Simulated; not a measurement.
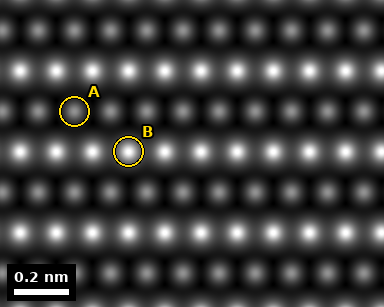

Map of the projected electrostatic potential of EuF2 (Fm-3m, No. 225) along [210]. Computed as the sum of neutral-atom potentials (tabulated electron scattering factors, B = 0.5 Å²) projected along the beam and smoothed by 0.25 Å; brighter is more positive. The display is stretched by a gamma of 0.6; percentages refer to the linear signal. Atomic positions: the geometry relaxed with DFT, PAW plane waves, pbe+U; the starting structure was generated, so it need not be a known form of this composition.

```
Eu F
1.0
     5.89778    0.00000    0.00000
     0.00000    5.89778    0.00000
     0.00000    0.00000    5.89778
Eu F
4 8
Direct
  0.00000 0.00000 0.00000
  0.00000 0.50000 0.50000
  0.50000 0.00000 0.50000
  0.50000 0.50000 0.00000
  0.25000 0.75000 0.75000
  0.25000 0.25000 0.75000
  0.25000 0.25000 0.25000
  0.25000 0.75000 0.25000
  0.75000 0.75000 0.25000
  0.75000 0.25000 0.25000
  0.75000 0.25000 0.75000
  0.75000 0.75000 0.75000
```

> Name the elements in each circled column.

A: F (2 F per 13.19 Å along the beam; about 40 % of the brightest peak). B: Eu (1 Eu per 13.19 Å along the beam; the brightest kind). Brightness is counted from the darkest point of the image.

Timing: the run behind this (3 atoms in its input) took 22 s of wall time on 2 threads (processor not recorded). Launch command: `dft run input.yaml --threads 2 --pin off --max-ram 4096MiB --backend cpu --events-out ev --progress --plain --runs-dir out`. The program was a development build.
